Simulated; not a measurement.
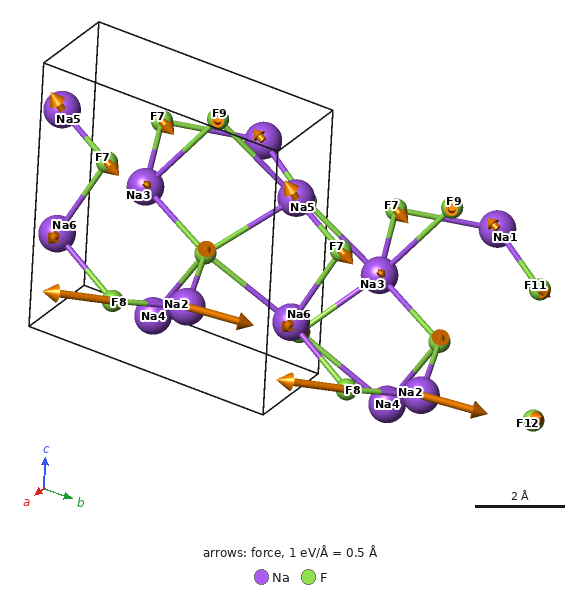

Starting geometry of solid NaF (a generated structure, set up in P1) (coarse preliminary run) with the computed forces as orange arrows. A ball-and-stick model of the cell of the calculation, reduced to other axes, repeated 1 × 2 × 1 with one cell outlined, seen slightly off an axis. Lengths and directions refer to the drawn axes.

The calculation used DFT PBE, scalar-relativistic, plane waves, PAW.

The input:
```yaml
crystal:
  lattice:
    - [3.2492687949, -4.8830998082, 0.0196551864]
    - [3.2055770321, 4.8546788166, 0.0253064952]
    - [-2.883578285, 0.0159543704, 5.2594766219]
  atoms:
    - { symbol: Na, position: [0.2798529779, 0.9826521841, 0.2059290296] }
    - { symbol: Na, position: [0.3520255576, 1.0376305888, 0.7135410212] }
    - { symbol: Na, position: [0.6894163492, 0.6520654045, 0.4673635631] }
    - { symbol: Na, position: [0.6307373609, 0.6665307368, 0.9400124972] }
    - { symbol: Na, position: [0.9819059588, 0.3161544417, 0.2201390543] }
    - { symbol: Na, position: [0.9644377696, 0.2729179693, 0.6785532571] }
    - { symbol: F, position: [0.7139925757, 0.0078606384, 0.2819215409] }
    - { symbol: F, position: [0.6579765794, 0.0097532968, 0.789731137] }
    - { symbol: F, position: [0.3270410874, 0.315906828, 0.0366660387] }
    - { symbol: F, position: [0.347454381, 0.3092798848, 0.5514475087] }
    - { symbol: F, position: [0.0248608042, 0.6960621232, 0.3048416388] }
    - { symbol: F, position: [0.0298205982, 0.7327079037, 0.8097477135] }
basis:
  ecutwfc: 420
kpoints:
  mp_grid: { grid: [4, 4, 4] }
hamiltonian:
  xc: pbe
scf:
  occupations: { method: gaussian, width: 0.1 }
  lower_state_search: "off"
output:
  forces: true
  stress: true
  eigenvalues: true
relax:
  adjacent_minimum: "off"
  f_tol: 0.025
  max_steps: 60
  cell: { stress_tol: 0.25 }
```

Command:
```bash
dft run input.yaml --threads 4 --pin off --max-ram 8192MiB --backend cpu --events-out ev --progress --plain --runs-dir out
```

What follows when this structure is relaxed?

It isn't relaxed: the largest force vector, on F8, is 3.48 eV/Å. The final displacements follow the starting forces only in part (cosine between the two patterns 0.75). After 3 accepted moves (4 points after the start) the energy has fallen by 92.1 meV per atom. The largest force component goes from 3.1 to 0.0032 eV/Å. The pressure goes from 3.86 to 0.11 GPa. At 1 point the geometry stayed and the basis and grid were re-selected for the new cell (energy shift of 0.8 meV per atom at most each time). The atom that moves furthest relative to the cell is Na2 (0.26 Å roughly along [3 3 1]). By element the largest moves are Na 0.26 Å, F 0.23 Å. Cell: a 5.818 → 5.858 Å (+0.7 %), b 5.865 → 5.864 Å (0.0 %), c 5.998 → 6.095 Å (+1.6 %), α 105.4° → 105.2°, β 105.0° → 105.2°, γ 112.9° → 113.6°. Volume +1.5 %. Near-neighbour distances that change, for instance: Na2–F8 1.812 → 2.198 Å, Na2–F10 2.064 → 2.387 Å, Na4–F11 2.640 → 2.381 Å, Na6–F12 2.423 → 2.198 Å. Bond angles that change, for instance: Na4–F10–Na5 122.9° → 138.2°, F7–Na4–F10 152.1° → 138.1°, F7–Na5–F11 125.4° → 112.7°. The space group, which depends on the tolerance, stays P1 (No. 1). Cost: 72 s on 4 threads of Arm Neoverse N1 (shared host), peak memory 0.62 GiB.
